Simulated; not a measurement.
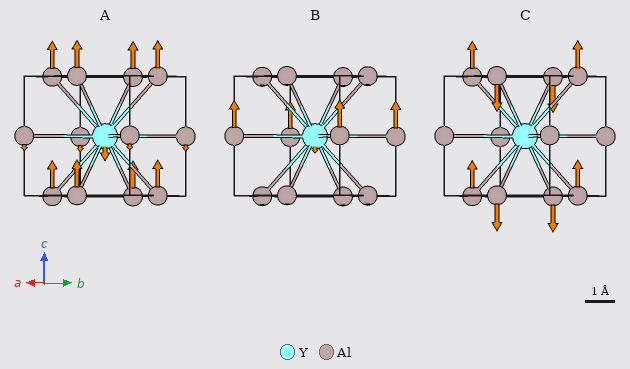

Modes of a crystal of YAl3 (a generated structure), space group Pm-3m (No. 221), at the zone centre (one member of each degenerate set). The orange arrows give the relative displacements of the atoms. The picture is a ball-and-stick view of the cell of the calculation, seen from a free direction.

The calculation used DFT PBE, scalar-relativistic, plane waves, PAW.

The frequencies depend somewhat on the k-mesh and the smearing.

Q: Which are infrared-active and which Raman-active?

A: A is T₁u, infrared-active by symmetry (288 cm⁻¹). B is T₁u, infrared-active by symmetry (170 cm⁻¹). C is T₂u, silent by symmetry (neither infrared- nor Raman-active) (240 cm⁻¹). The crystal has a centre of inversion, so no mode is both. In a metal the free carriers screen the infrared response.

Timing: the PBE phonon run behind this needed 22 min of wall time on one thread of AMD EPYC (Zen 3), with a peak memory of 1.2 GiB. The host was shared with other jobs. The program was a development build.
